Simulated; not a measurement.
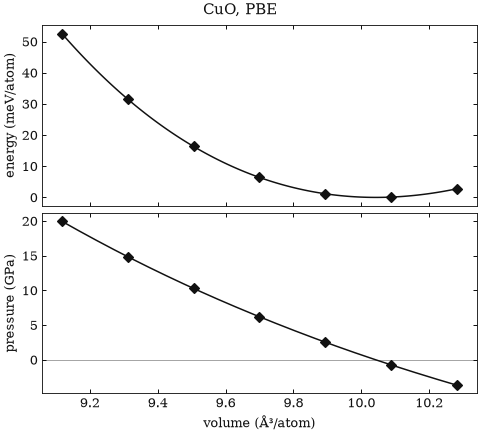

The figure shows the energy and pressure against volume for CuO, space group P6_3/mmc (No. 194) (cell built by us, not taken from a database).

Cell as given: a = 3.180 Å, b = 3.180 Å, c = 4.431 Å, α = 90.00°, β = 90.00°, γ = 120.00°; 4 atoms.

Calculation: plane-wave DFT, no spin polarisation; energies at scaled volumes of the given cell, shape and fractions fixed, counted from the fit's minimum, third-order Birch-Murnaghan fit. Level: PBE.

```tsv
setting	value
k mesh	10×10×6
occupations	Fermi–Dirac
smearing width	0.05 eV
potentials	built-in PAW
wave cutoff	420 eV
density cutoff	1680 eV
```

Tabulate the plotted points.

```tsv
volume (Å³/atom)	energy (meV/atom)	pressure (GPa)
9.12	52.60	19.96
9.31	31.55	14.86
9.51	16.36	10.29
9.70	6.42	6.21
9.89	1.17	2.55
10.09	0.10	-0.72
10.28	2.77	-3.65
```

Note: the atomic fractions, and in a volume scan the shape, are frozen while scaling, which makes layered, chain and framework solids too stiff.

Wall-clock times with 4 atoms in the input: PBE single point (7 runs), 1.6 to 1.9 s each on 2 threads of Intel Xeon Platinum 8488C (Sapphire Rapids); PBE equation of state, 23 s on one thread of Intel Xeon at 2.3 GHz. Each time covers all that its run computed. The hosts were shared, and the program was a development build.
